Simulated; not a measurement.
**Si3N4: field-gradient calculation (part 1 of 2)**

System: Si3N4 (P31c, 28 atoms in the cell).
Method: DFT, r2SCAN, plane-wave PAW, default files, scalar-relativistic, no spin polarisation.

It belongs to a series of runs on one base structure; here: functional r2SCAN at the relaxed positions. Figures and captions count atoms from 1; the log counts them from 0 in places.

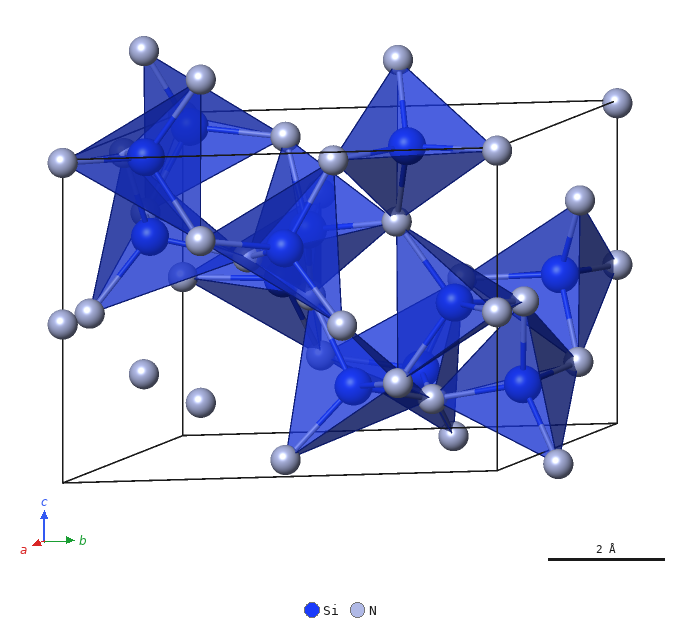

The structure as given in the input (polyhedral view of the cell of the calculation, seen slightly off an axis; polyhedra are completed across the faces of the cell).

## Key numbers

```tsv
quantity	value
outcome	converged
space group (tolerance 0.01 Å)	P31c (159)
electrons treated	128
free energy	−13861.6123 eV
Fermi energy	10.419 eV
gap on the k-point mesh	5.31 eV
pressure	−0.37 GPa
field gradient V_zz (10²¹ V/m²)	Si 1.59, Si 1.59, Si 0.89, Si 1.59, Si 0.89, Si 0.89, Si 1.59, Si 0.89 (the first 8 of 28 sites)
largest force (length of the vector)	0.177 eV/Å
hardware	4 threads of Arm Neoverse N1, 54 GiB of memory available, shared host
wall time	64 s (CPU time 4.2 min)
peak memory	1.5 GiB
```

## Input file
```yaml
crystal:
  lattice:
    - [7.7522441986, 0.0, 0.0]
    - [-3.8761220993, 6.7136404124, 0.0]
    - [0.0, 0.0, 5.6188519591]
  atoms:
    - { symbol: Si, position: [0.082284676, 0.5704877904, 0.1955922449] }
    - { symbol: Si, position: [0.4882031144, 0.917715324, 0.1955922449] }
    - { symbol: Si, position: [0.9141166515, 0.1676852761, 0.9892401388] }
    - { symbol: Si, position: [0.5704877904, 0.082284676, 0.6955922449] }
    - { symbol: Si, position: [0.0858833485, 0.2535686246, 0.4892401388] }
    - { symbol: Si, position: [0.1676852761, 0.9141166515, 0.4892401388] }
    - { symbol: Si, position: [0.4295122096, 0.5117968856, 0.1955922449] }
    - { symbol: Si, position: [0.7464313754, 0.8323147239, 0.4892401388] }
    - { symbol: Si, position: [0.917715324, 0.4882031144, 0.6955922449] }
    - { symbol: Si, position: [0.5117968856, 0.4295122096, 0.6955922449] }
    - { symbol: Si, position: [0.8323147239, 0.7464313754, 0.9892401388] }
    - { symbol: Si, position: [0.2535686246, 0.0858833485, 0.9892401388] }
    - { symbol: "N", position: [0.3440694953, 0.3897487541, 0.4685460588] }
    - { symbol: "N", position: [0.0456792588, 0.6559305047, 0.4685460588] }
    - { symbol: "N", position: [0.3897487541, 0.3440694953, 0.9685460588] }
    - { symbol: "N", position: [0.6102512459, 0.9543207412, 0.4685460588] }
    - { symbol: "N", position: [0.0, 0.0, 0.9903356666] }
    - { symbol: "N", position: [0.9978073977, 0.3163904323, 0.7363138318] }
    - { symbol: "N", position: [0.0, 0.0, 0.4903356666] }
    - { symbol: "N", position: [0.6666666667, 0.3333333333, 0.6367151904] }
    - { symbol: "N", position: [0.6814169654, 0.6836095677, 0.2363138318] }
    - { symbol: "N", position: [0.6559305047, 0.0456792588, 0.9685460588] }
    - { symbol: "N", position: [0.9543207412, 0.6102512459, 0.9685460588] }
    - { symbol: "N", position: [0.3333333333, 0.6666666667, 0.1367151904] }
    - { symbol: "N", position: [0.0021926023, 0.3185830346, 0.2363138318] }
    - { symbol: "N", position: [0.3185830346, 0.0021926023, 0.7363138318] }
    - { symbol: "N", position: [0.6836095677, 0.6814169654, 0.7363138318] }
    - { symbol: "N", position: [0.3163904323, 0.9978073977, 0.2363138318] }
kpoints:
  mp_grid: { grid: [4, 4, 5] }
scf:
  occupations: { method: fermi_dirac, width: 0.01 }
hamiltonian:
  xc: r2scan
  pseudopotentials: { kind: paw }
output:
  forces: true
  stress: true
  populations: true
  efg:
    quadrupole_moments_barn: { "N": 0.02044 }
    contact_densities: true
  write_density: true
  write_potential: true
  elf: true
  volumetric_format: npy
```

Launch command:
```bash
dft run input.yaml --threads 4 --pin off --max-ram 8192MiB --backend cpu --events-out ev --progress --plain --runs-dir out
```

## Log
```
Engine: dft, aarch64-unknown-linux-gnu
Pseudopotentials: kind: paw
Pseudopotential: Si, paw, valence charge 4, recommended cutoff 500 eV (meta_gga), Si.paw
Pseudopotential: N, paw, valence charge 5, recommended cutoff 500 eV (meta_gga), N.paw
Functional definition: r2SCAN
  parameter k0 = 0.174
  parameter k1 = 0.065
  parameter a1 = 4.9479
  exchange = r2scan_x(k0 = k0, k1 = k1, a1 = a1)
  correlation = r2scan_c
Crystal: 28 atoms, lattice volume = 292.438 Å³
Basis set: ecut = 500 eV, 7455 PW (Γ), exchange–correlation on 240×240×180 points (64 copies of the dense FFT grid, shifted against one another)
Bands: 92, of which v1, the nominal top of the filled ones, is band 64 counted from 1 (63 counted from 0)
Symmetry: 6 space group operations
Space group: P31c (ITA 159), of the structure as read, at distance tolerance 6.6e-5 Å
k-points: 14 of 80 (time reversal used)
Non-local potential: Si, projectors of the file, l = 0: 2, l = 1: 2, l = 2: 2
Non-local potential: N, projectors of the file, l = 0: 2, l = 1: 2, l = 2: 1
PAW form: soft (Blöchl's): semilocal exchange-correlation on the pseudo side does not see the compensation charge
PAW frozen core: Si, regenerated for the run's functional (the file was generated under x = pbe(κ = 0.804, μ = 0.2195149727645171), c = pbe(β = 0.06672455060314922))
PAW frozen core: N, regenerated for the run's functional (the file was generated under x = pbe(κ = 0.804, μ = 0.2195149727645171), c = pbe(β = 0.06672455060314922))
PAW one-centre angular grid: Si, 302 points (default); XC on 160 Gauss nodes
PAW one-centre angular grid: N, 302 points (default); XC on 160 Gauss nodes
Initial density: superposition of atomic densities (neutral atoms: chi_scale 0, normalization atom), corrected by the library's trained network
Initial wavefunctions: pseudopotential atomic-orbital guess
Functional: x = r2scan, c = r2scan; τ floored in thin density (d = 2e-4 eV/Å³)
SCF iter   1: F=—  HF=-13860.792896 eV  |F-HF|=—  |Δ(HF+E_count)|=         —  Δρ=7.69e-3  dr2=1.59e-1  dr2_τ=3.18e0  ethr=1.77e-3  ⟨swp⟩=6.6  Hψ=6398  notcnv=0  defer=100
preconditioner: auto → Resta (q_TF=auto, 2.377 Å⁻¹)  ε∞=3.5  [insulator: Δε(μ)=5.361 eV  Ē_g=15.389 eV  σ=0.010 eV  W_gap=1.00  n_scr=58 (ndim 8)  ℏωp=24.6 eV  f_vac=0.028  D(μ)=0.00/eV (n_scr^D=0)  ε∞_Penn≈3.5]
SCF iter   2: F=—  HF=-13861.619130 eV  |F-HF|=—  |Δ(HF+E_count)|=   8.26e-1  Δρ=5.62e-3  dr2=6.26e-2  dr2_τ=1.68e-3  ethr=1.24e-4  ⟨swp⟩=3.0  Hψ=2554  notcnv=0  defer=305
SCF iter   3: F=—  HF=-13861.612259 eV  |F-HF|=—  |Δ(HF+E_count)|=   6.87e-3  Δρ=9.13e-4  dr2=1.66e-3  dr2_τ=4.67e-4  ethr=4.89e-5  ⟨swp⟩=2.1  Hψ=1786  notcnv=0  defer=305
SCF iter   4: F=—  HF=-13861.612663 eV  |F-HF|=—  |Δ(HF+E_count)|=   4.04e-4  Δρ=2.69e-4  dr2=1.42e-4  dr2_τ=4.02e-5  ethr=1.30e-6  ⟨swp⟩=2.0  Hψ=1966  notcnv=0  defer=305
SCF iter   5: F=—  HF=-13861.612659 eV  |F-HF|=—  |Δ(HF+E_count)|=   4.13e-6  Δρ=8.45e-5  dr2=1.38e-5  dr2_τ=1.80e-6  ethr=1.11e-7  ⟨swp⟩=2.0  Hψ=1845  notcnv=0  defer=305
SCF iter   6: F=—  HF=-13861.612340 eV  |F-HF|=—  |Δ(HF+E_count)|=   3.20e-4  Δρ=2.42e-5  dr2=1.43e-6  dr2_τ=9.16e-8  ethr=1.08e-8  ⟨swp⟩=2.0  Hψ=1719  notcnv=0  defer=305
SCF iter   7: F=—  HF=-13861.612340 eV  |F-HF|=—  |Δ(HF+E_count)|=   6.41e-7  Δρ=7.17e-6  dr2=1.72e-7  dr2_τ=1.90e-8  ethr=1.12e-9  ⟨swp⟩=2.0  Hψ=1876  notcnv=0  defer=305
SCF iter   8: F=-13861.612340 eV  HF=-13861.612340 eV  |F-HF|=1.69e-10  |Δ(HF+E_count)|=   1.52e-8  Δρ=2.31e-6  dr2=1.81e-8  dr2_τ=1.95e-9  ethr=7.81e-11  ⟨swp⟩=20.3  Hψ=11121  notcnv=0
SCF 1 converged in 8 iterations: F = -13861.612340 eV  dr2 = 1.81e-8
  greatest PAW one-centre occupation: 0.801 electrons in one spin orbital (limit 2), on the N atom at site 19 (counted from 0), in its partial waves of l = 0
SCF converged after 8 iterations
Free energy (F): -13861.612340 eV
Harris-Foulkes:  -13861.612340 eV  (|F-HF|=1.69e-10)
Internal energy: -13861.612340 eV  (E = F + TS)
E sigma→0 (E₀):  -13861.612340 eV
Fermi energy:    10.418921 eV
--- Per-component energies (eV) ---
  E_band       = 44.811039
  E_kinetic    = 2718.319524
  E_local      = -4278.337954  (includes V_loc(G=0)·N_el)
  E_nonlocal   = 998.270683
  E_hartree    = 1431.255467
  E_xc         = -1608.725150
  E_vxc        = -2006.893583  (∫ρ·V_xc dr)
  E_paw        = -8306.036152  (= ΣΔE_a)
  E_vpaw       = -357.239085  (= ΣTr[D̂ρ^β])
  E_aug_tail   = 0.000352  (compensation charges beyond the density's cutoff)
  E_vtau       = 108.180581  (kinetic-family band-sum trace: ∫τ·v_τ [+ j·A + Jᵃ·Aᵃ] dr)
  E_ewald      = -4814.968881
  E_core_change = -1.390229  (= ΣΔE_core)
  E_smearing   = -0.000000  (= −TS)
  E_closure    = 0.000000  (closes the sum)
  Σ components = -13861.612340   (vs F -13861.612340, Δ=0.00e0)
--- Forces (eV/Å), atoms counted from 1 ---
  atom   1  Si     0.03004749    -0.09938489     0.01524790
  atom   2  Si    -0.10109358     0.02367055     0.01524790
  atom   3  Si     0.01112616     0.04153665     0.00135263
  atom   4  Si    -0.10109358    -0.02367055     0.01524790
  atom   5  Si    -0.04153487     0.01113278     0.00135263
  atom   6  Si     0.03040871     0.03040386     0.00135263
  atom   7  Si     0.07104609     0.07571434     0.01524790
  atom   8  Si     0.01112616    -0.04153665     0.00135263
  atom   9  Si     0.07104609    -0.07571434     0.01524790
  atom  10  Si     0.03004749     0.09938489     0.01524790
  atom  11  Si    -0.04153487    -0.01113278     0.00135263
  atom  12  Si     0.03040871    -0.03040386     0.00135263
  atom  13  N     -0.03139478     0.01510047    -0.02378750
  atom  14  N      0.02877478     0.01963845    -0.02378750
  atom  15  N      0.02877478    -0.01963845    -0.02378750
  atom  16  N      0.00262000    -0.03473891    -0.02378750
  atom  17  N     -0.00000000     0.00000000    -0.00451756
  atom  18  N     -0.04769100    -0.05812897    -0.05044634
  atom  19  N      0.00000000    -0.00000000    -0.00451756
  atom  20  N      0.00000000     0.00000000     0.17736154
  atom  21  N     -0.04769100     0.05812897    -0.05044634
  atom  22  N      0.00262000     0.03473891    -0.02378750
  atom  23  N     -0.03139478    -0.01510047    -0.02378750
  atom  24  N      0.00000000     0.00000000     0.17736154
  atom  25  N      0.07418667     0.01223713    -0.05044634
  atom  26  N     -0.02649567     0.07036611    -0.05044634
  atom  27  N      0.07418667    -0.01223713    -0.05044634
  atom  28  N     -0.02649567    -0.07036611    -0.05044634
  max |Σ_I F_I| component: 1.12e-4 eV/Å
--- Stress (GPa, compression-positive) ---
       -0.375302      -0.000000      -0.000000
       -0.000000      -0.375302      -0.000000
       -0.000000      -0.000000      -0.360891
  P = ⅓ Tr σ = -0.3705 GPa (-3.705 kbar)
--- PAW observables at the nuclei: V_zz in 10²¹ V/m², potentials from the cell's mean, atoms counted from 1 ---
  atom   1  Si V_zz =    +1.593533   η = 0.9486   by run symmetry: allowed
            electrostatic potential = -1359.081541 V   contact ρ = 12782.838105 e/Å³
  atom   2  Si V_zz =    +1.593533   η = 0.9486   by run symmetry: allowed
            electrostatic potential = -1359.081541 V   contact ρ = 12782.838103 e/Å³
  atom   3  Si V_zz =    +0.889340   η = 0.7498   by run symmetry: allowed
            electrostatic potential = -1359.069981 V   contact ρ = 12782.641237 e/Å³
  atom   4  Si V_zz =    +1.593533   η = 0.9486   by run symmetry: allowed
            electrostatic potential = -1359.081541 V   contact ρ = 12782.838103 e/Å³
  atom   5  Si V_zz =    +0.889340   η = 0.7498   by run symmetry: allowed
            electrostatic potential = -1359.069981 V   contact ρ = 12782.641249 e/Å³
  atom   6  Si V_zz =    +0.889340   η = 0.7498   by run symmetry: allowed
            electrostatic potential = -1359.069981 V   contact ρ = 12782.641246 e/Å³
  atom   7  Si V_zz =    +1.593533   η = 0.9486   by run symmetry: allowed
            electrostatic potential = -1359.081541 V   contact ρ = 12782.838103 e/Å³
  atom   8  Si V_zz =    +0.889340   η = 0.7498   by run symmetry: allowed
            electrostatic potential = -1359.069981 V   contact ρ = 12782.641237 e/Å³
  atom   9  Si V_zz =    +1.593533   η = 0.9486   by run symmetry: allowed
            electrostatic potential = -1359.081541 V   contact ρ = 12782.838103 e/Å³
  atom  10  Si V_zz =    +1.593533   η = 0.9486   by run symmetry: allowed
            electrostatic potential = -1359.081541 V   contact ρ = 12782.838105 e/Å³
  atom  11  Si V_zz =    +0.889340   η = 0.7498   by run symmetry: allowed
            electrostatic potential = -1359.069981 V   contact ρ = 12782.641249 e/Å³
  atom  12  Si V_zz =    +0.889340   η = 0.7498   by run symmetry: allowed
            electrostatic potential = -1359.069981 V   contact ρ = 12782.641246 e/Å³
  atom  13  N  V_zz =    -4.488433   η = 0.1258   by run symmetry: allowed   C_q = -2.2183 MHz
            electrostatic potential = -515.807610 V   contact ρ = 1408.307160 e/Å³
  atom  14  N  V_zz =    -4.488433   η = 0.1258   by run symmetry: allowed   C_q = -2.2183 MHz
            electrostatic potential = -515.807610 V   contact ρ = 1408.307160 e/Å³
  atom  15  N  V_zz =    -4.488433   η = 0.1258   by run symmetry: allowed   C_q = -2.2183 MHz
            electrostatic potential = -515.807610 V   contact ρ = 1408.307160 e/Å³
  atom  16  N  V_zz =    -4.488433   η = 0.1258   by run symmetry: allowed   C_q = -2.2183 MHz
            electrostatic potential = -515.807610 V   contact ρ = 1408.307160 e/Å³
  atom  17  N  V_zz =    -5.587437   η = 0.0000   by run symmetry: allowed   C_q = -2.7615 MHz
            electrostatic potential = -515.947371 V   contact ρ = 1408.144761 e/Å³
  atom  18  N  V_zz =    -4.397479   η = 0.1130   by run symmetry: allowed   C_q = -2.1734 MHz
            electrostatic potential = -515.943244 V   contact ρ = 1408.313294 e/Å³
  atom  19  N  V_zz =    -5.587437   η = 0.0000   by run symmetry: allowed   C_q = -2.7615 MHz
            electrostatic potential = -515.947371 V   contact ρ = 1408.144761 e/Å³
  atom  20  N  V_zz =    -3.720594   η = 0.0000   by run symmetry: allowed   C_q = -1.8389 MHz
            electrostatic potential = -516.314042 V   contact ρ = 1408.725759 e/Å³
  atom  21  N  V_zz =    -4.397479   η = 0.1130   by run symmetry: allowed   C_q = -2.1734 MHz
            electrostatic potential = -515.943244 V   contact ρ = 1408.313294 e/Å³
  atom  22  N  V_zz =    -4.488433   η = 0.1258   by run symmetry: allowed   C_q = -2.2183 MHz
            electrostatic potential = -515.807610 V   contact ρ = 1408.307160 e/Å³
  atom  23  N  V_zz =    -4.488433   η = 0.1258   by run symmetry: allowed   C_q = -2.2183 MHz
            electrostatic potential = -515.807610 V   contact ρ = 1408.307160 e/Å³
  atom  24  N  V_zz =    -3.720594   η = 0.0000   by run symmetry: allowed   C_q = -1.8389 MHz
            electrostatic potential = -516.314042 V   contact ρ = 1408.725759 e/Å³
  atom  25  N  V_zz =    -4.397479   η = 0.1130   by run symmetry: allowed   C_q = -2.1734 MHz
            electrostatic potential = -515.943244 V   contact ρ = 1408.313294 e/Å³
  atom  26  N  V_zz =    -4.397479   η = 0.1130   by run symmetry: allowed   C_q = -2.1734 MHz
            electrostatic potential = -515.943244 V   contact ρ = 1408.313294 e/Å³
  atom  27  N  V_zz =    -4.397479   η = 0.1130   by run symmetry: allowed   C_q = -2.1734 MHz
            electrostatic potential = -515.943244 V   contact ρ = 1408.313294 e/Å³
  atom  28  N  V_zz =    -4.397479   η = 0.1130   by run symmetry: allowed   C_q = -2.1734 MHz
            electrostatic potential = -515.943244 V   contact ρ = 1408.313294 e/Å³
--- Band table (eV; the first three rows and the last of 14) ---
```
